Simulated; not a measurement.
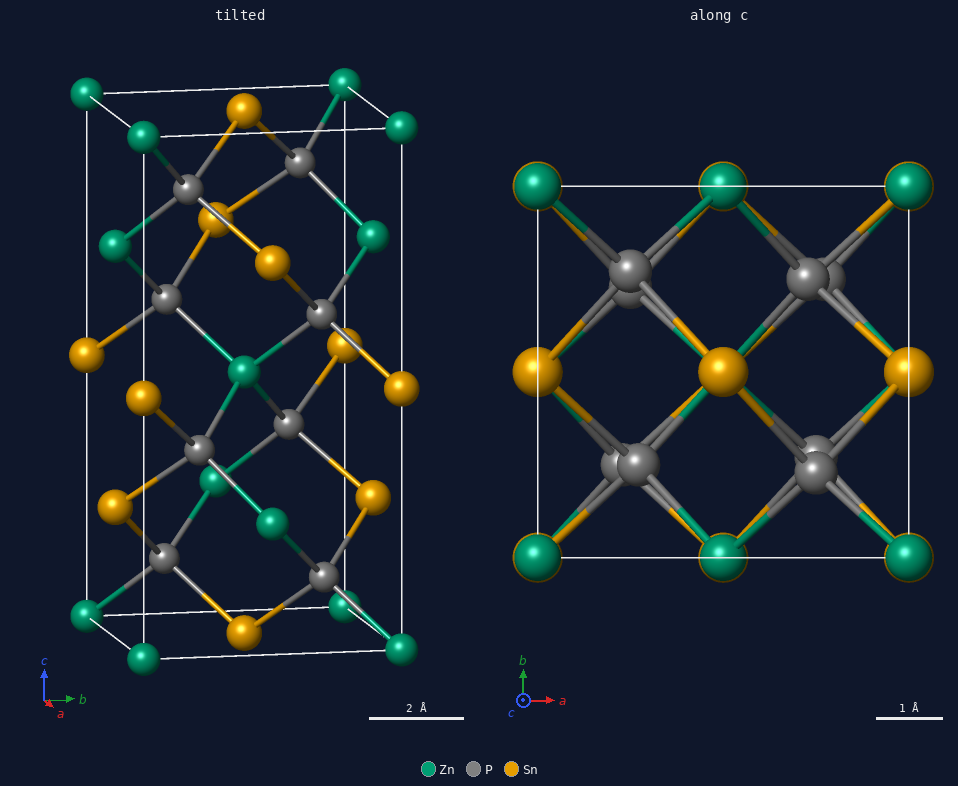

The structure above is drawn in ball-and-stick style and viewed slightly off an axis and along the c axis. The box is the conventional unit cell; atoms on or close to its faces, edges and corners are drawn wherever they repeat.

ZnSnP2, chalcopyrite, space group I-42d (No. 122), a = 5.650 Å, b = 5.650 Å, c = 11.327 Å, α = 90.00°, β = 90.00°, γ = 90.00°. The initial geometry was a structure type filled with these elements by a generator (whether the compound takes this form wasn't checked). Earlier steps of the study may have refined or changed the cell and positions. A calculation with the program used it as input.

This one geometry was computed with an electronic-structure code (DFT, plane waves, PAW) at five levels of theory: PBE with spin-orbit coupling, PBE, PBE0, r2SCAN and HSE06. It was relaxed beforehand with r2SCAN.

Q: Which level gives the highest pressure at this volume, and what does that say about its equilibrium volume?

A: Highest: PBE with spin-orbit coupling (2.0 GPa) and PBE (2.0 GPa), which points to the largest equilibrium volume. Lowest, with the smallest volume: PBE0 (0.2 GPa), r2SCAN (0.0 GPa) and HSE06 (0.4 GPa). Levels within 0.5 GPa of each other can't be told apart.

Q: How does the band gap change with the level of theory?

A: PBE with spin-orbit coupling: a gap of 0.81 eV, direct; PBE: a gap of 0.83 eV, direct; r2SCAN: a gap of 1.25 eV, direct; HSE06: a gap of 1.68 eV, direct; PBE0: a gap of 2.28 eV, direct.

Q: Collect the results in a table.

A:
| level | cutoff (eV) | k-mesh of the run's cell | gap (eV) | pressure (GPa) |
| --- | --- | --- | --- | --- |
| PBE with spin-orbit coupling | 420 | 6×6×6 | 0.81 | 2.0 |
| PBE | 420 | 6×6×6 | 0.83 | 2.0 |
| PBE0 | 420 | 4×4×4 | 2.28 | 0.2 |
| r2SCAN | 500 | 6×6×6 | 1.25 | 0.0 |
| HSE06 | 420 | 4×4×4 | 1.68 | 0.4 |

Gaps are taken on the k-mesh, the band path or extra points of each run.
